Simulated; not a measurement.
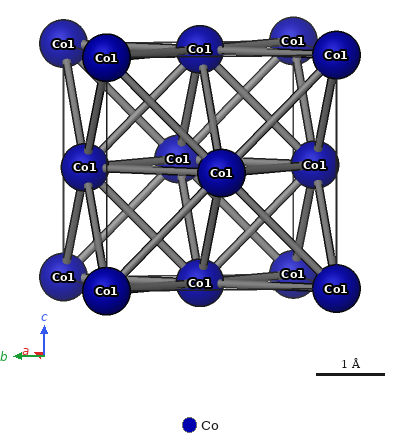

Fig. 1: The structure (ball-and-stick view of the cell 4 times as large as that of the calculation, set on its symmetry axes, seen at an oblique angle; atoms are numbered from 1 in the order of the input). Near neighbours in the crystal (not all of them lie inside the picture): Co has 12 Co at 2.45 Å.

# What a change does: single-point calculation on Co

System: Co (Fm-3m, 1 atom in the cell).
Method of run A: DFT, HSE06, plane waves (420 eV) with PAW, scalar-relativistic, no spin polarisation.

The geometry comes from this level: PBE. Text and figures count atoms from 1; the logs count them from 0 in places.

The input, run A:
```yaml
crystal:
  lattice:
    - [0.0, 1.7289085811, 1.7289085811]
    - [1.7289085811, 0.0, 1.7289085811]
    - [1.7289085811, 1.7289085811, 0.0]
  atoms:
    - { symbol: Co, position: [0.0, 0.0, 0.0] }
hamiltonian:
  xc: hse06
  pseudopotentials:
    kind: paw
    paw:
      Co: "pseudopotentials/Co.paw"
basis:
  ecutwfc: 420
  fft_grid_basis: typed
kpoints:
  mp_grid: { grid: [8, 8, 8], shift: [0, 0, 0] }
magnetization:
  spin_polarized: false
scf:
  occupations: { method: fermi_dirac, width: 0.1 }
```

Launched with:
```bash
dft run input.yaml --threads 4 --pin off --max-ram 8192MiB --backend cpu --events-out ev --progress --plain --runs-dir out
```

Hardware: 4 threads of Arm Neoverse V2, 24 GiB of memory available, shared host.

Output, shortened to warnings, some set-up lines, iterations and results (run A):
```
Basis set: ecut = 420 eV, 181 PW (Γ)
Symmetry: 48 space group operations
k-points: 29 of 512
Initial density: superposition of atomic densities (neutral atoms: chi_scale 0, normalization atom), corrected by the library's trained network
[...]
SCF iter   1: F=—  HF=-5125.974707 eV  |F-HF|=—  |Δ(HF+E_count)|=         —  Δρ=3.98e-3  dr2=2.24e-4  ethr=1.77e-3  ⟨swp⟩=6.2  Hψ=1610  notcnv=0
SCF iter   2: F=—  HF=-5125.974625 eV  |F-HF|=—  |Δ(HF+E_count)|=   8.21e-5  Δρ=1.84e-3  dr2=4.79e-5  ethr=1.32e-6  ⟨swp⟩=3.0  Hψ=817  notcnv=0  defer=1
SCF iter   3: F=—  HF=-5125.974597 eV  |F-HF|=—  |Δ(HF+E_count)|=   2.84e-5  Δρ=1.84e-4  dr2=1.48e-6  ethr=9.55e-9  ⟨swp⟩=3.1  Hψ=1418  notcnv=0
SCF iter   4: F=—  HF=-5125.974596 eV  |F-HF|=—  |Δ(HF+E_count)|=   2.77e-7  Δρ=3.48e-5  dr2=2.23e-8  ethr=8.73e-9  ⟨swp⟩=3.0  Hψ=716  notcnv=0
SCF iter   5: F=—  HF=-5125.974597 eV  |F-HF|=—  |Δ(HF+E_count)|=   4.42e-8  Δρ=6.36e-6  dr2=1.80e-9  ethr=1.31e-10  ⟨swp⟩=3.4  Hψ=930  notcnv=0
[... 13 lines ...]
SCF iter   1: F=—  HF=-5122.940702 eV  |F-HF|=—  |Δ(HF+E_count)|=         —  Δρ=1.99e-3  dr2=2.55e-4  ethr=1.52e-5  ⟨swp⟩=2.9  Hψ=806  notcnv=0
SCF iter   2: F=—  HF=-5122.940695 eV  |F-HF|=—  |Δ(HF+E_count)|=   7.56e-6  Δρ=1.68e-3  dr2=1.49e-4  ethr=1.42e-6  ⟨swp⟩=3.0  Hψ=841  notcnv=0
SCF iter   3: F=—  HF=-5122.940671 eV  |F-HF|=—  |Δ(HF+E_count)|=   2.36e-5  Δρ=1.48e-4  dr2=1.02e-6  ethr=4.57e-9  ⟨swp⟩=3.8  Hψ=1665  notcnv=0
SCF iter   4: F=-5122.940671 eV  HF=-5122.940671 eV  |F-HF|=1.12e-7  |Δ(HF+E_count)|=   3.93e-8  Δρ=4.11e-5  dr2=9.36e-8  ethr=4.45e-9  ⟨swp⟩=3.0  Hψ=870  notcnv=0
SCF 3 converged in 4 iterations: F = -5122.940671 eV  dr2 = 9.36e-8
hybrid outer 2: dexx = +1.082e-5 eV, tail = 6.63e-7 eV, Δε = 2.29e-2 eV (about 1.32e-3 eV left of the loop's levels)
hybrid SCF converged: 2 outer / 14 inner (+6 warm-up), last move |dexx| = 1.08e-5 eV, tail = 6.63e-7 eV
Stability not checked: this state was not tested for a lower state beside it, because the functional holds exact exchange (a hybrid, or Hartree-Fock), whose exchange loop this test does not read (fock_operator; see scf.lower_state_search)
Free energy (F): -5122.940671 eV
Frozen-core exchange: fock
Harris-Foulkes:  -5122.940671 eV  (|F-HF|=1.12e-7)
Internal energy: -5122.892598 eV  (E = F + TS)
E sigma→0 (E₀):  -5122.916634 eV
Entropy (-TS):   -0.048072 eV (-48.072 meV/atom)
Fermi energy:    19.241592 eV
--- Per-component energies (eV) ---
  E_band       = -277.373421
  E_kinetic    = 457.080359
  E_local      = -2767.200379  (includes V_loc(G=0)·N_el)
  E_nonlocal   = 456.796807
  E_hartree    = 1164.467268
  E_xc         = -126.806437
  E_vxc        = -162.419311  (∫ρ·V_xc dr)
  E_exx        = -82.987493  (= α·E_x^exact, valence–valence)
  E_paw        = -1465.082052  (= ΣΔE_a)
  E_vpaw       = -424.573875  (= ΣTr[D̂ρ^β])
  E_aug_tail   = 0.000062  (compensation charges beyond the density's cutoff)
  E_ewald      = -2758.950425
  E_core_change = -0.210308  (= ΣΔE_core)
  E_smearing   = -0.048072  (= −TS)
  E_closure    = -0.000000  (closes the sum)
  Σ components = -5122.940671   (vs F -5122.940671, Δ=-9.09e-13)
  guard bands above this table: 2 of the run's 13 bands. The solve was not asked for them (output.publish_guard_bands: true or output.eigenvalues: true publishes all)
```

Run B used a changed input.

The two runs side by side:

```tsv
quantity	run A	run B
outcome	converged	converged
free energy per atom (eV)	−5122.9407	−5125.9744
energy per atom, smearing taken to zero (eV)	−5122.9166	−5125.9310
SCF iterations	20	6
irreducible k-points	29	29
plane waves at Γ	181	181
```

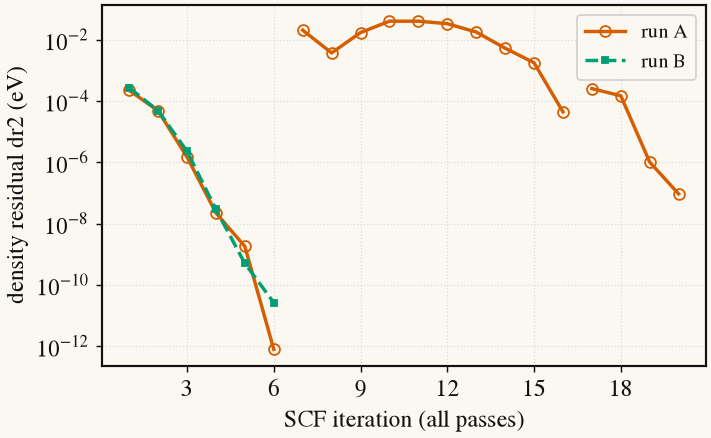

Fig. 2: Convergence of the two runs: density residual dr2 against the SCF iteration. A break in a curve parts two SCF passes. Run A takes 20 iterations in all, and run B takes 6.

Which change of the input explains these differences?

The change (lines with − go, lines with + come):
```diff
-  xc: hse06
+  xc: pbe
```

The total energies belong to different methods, so their difference says nothing on which is more stable or more accurate. The functional changes from HSE06 to PBE. The SCF takes 6 iterations against 20.

Output, shortened to warnings, some set-up lines, iterations and results (run B):
```
Basis set: ecut = 420 eV, 181 PW (Γ)
Symmetry: 48 space group operations
k-points: 29 of 512
Initial density: superposition of atomic densities (neutral atoms: chi_scale 0, normalization atom), corrected by the library's trained network
[...]
SCF iter   1: F=—  HF=-5125.974342 eV  |F-HF|=—  |Δ(HF+E_count)|=         —  Δρ=4.06e-3  dr2=2.71e-4  ethr=1.77e-3  ⟨swp⟩=5.0  Hψ=1876  notcnv=0
SCF iter   2: F=—  HF=-5125.974426 eV  |F-HF|=—  |Δ(HF+E_count)|=   8.39e-5  Δρ=1.85e-3  dr2=4.84e-5  ethr=1.60e-6  ⟨swp⟩=2.3  Hψ=866  notcnv=0
SCF iter   3: F=—  HF=-5125.974401 eV  |F-HF|=—  |Δ(HF+E_count)|=   2.54e-5  Δρ=2.26e-4  dr2=2.30e-6  ethr=2.85e-7  ⟨swp⟩=2.0  Hψ=433  notcnv=0
SCF iter   4: F=-5125.974400 eV  HF=-5125.974400 eV  |F-HF|=2.57e-8  |Δ(HF+E_count)|=   4.35e-7  Δρ=3.63e-5  dr2=2.89e-8  ethr=1.36e-8  ⟨swp⟩=2.4  Hψ=522  notcnv=0
SCF iter   5: F=-5125.974400 eV  HF=-5125.974400 eV  |F-HF|=2.64e-10  |Δ(HF+E_count)|=   2.62e-8  Δρ=4.34e-6  dr2=5.03e-10  ethr=1.70e-10  ⟨swp⟩=2.5  Hψ=624  notcnv=0
SCF iter   6: F=-5125.974400 eV  HF=-5125.974400 eV  |F-HF|=2.73e-12  |Δ(HF+E_count)|=  4.09e-10  Δρ=1.20e-6  dr2=2.63e-11  ethr=2.96e-12  ⟨swp⟩=1.1  Hψ=1017  notcnv=0
SCF 1 converged in 6 iterations: F = -5125.974400 eV  dr2 = 2.63e-11
SCF converged after 6 iterations
Free energy (F): -5125.974400 eV
Harris-Foulkes:  -5125.974400 eV  (|F-HF|=2.73e-12)
Internal energy: -5125.887656 eV  (E = F + TS)
E sigma→0 (E₀):  -5125.931028 eV
Entropy (-TS):   -0.086744 eV (-86.744 meV/atom)
Fermi energy:    19.745118 eV
--- Per-component energies (eV) ---
  E_band       = -226.723746
  E_kinetic    = 455.547653
  E_local      = -2761.135829  (includes V_loc(G=0)·N_el)
  E_nonlocal   = 452.718709
  E_hartree    = 1159.828073
  E_xc         = -159.632623
  E_vxc        = -206.048015  (∫ρ·V_xc dr)
  E_paw        = -1514.263283  (= ΣΔE_a)
  E_vpaw       = -487.462499  (= ΣTr[D̂ρ^β])
  E_aug_tail   = 0.000067  (compensation charges beyond the density's cutoff)
  E_ewald      = -2758.950425
  E_smearing   = -0.086744  (= −TS)
  E_closure    = -0.000000  (closes the sum)
  Σ components = -5125.974400   (vs F -5125.974400, Δ=0.00e0)
```

For both runs: The run has no spin polarisation, so a magnetic state may lie lower.

Time and hardware: of two timed runs behind this, the shorter needed 0.19 s of wall time and the longer 2.6 s, on 4 threads of Arm Neoverse V2. The machines were shared, so the times are rough. The program was a development build.
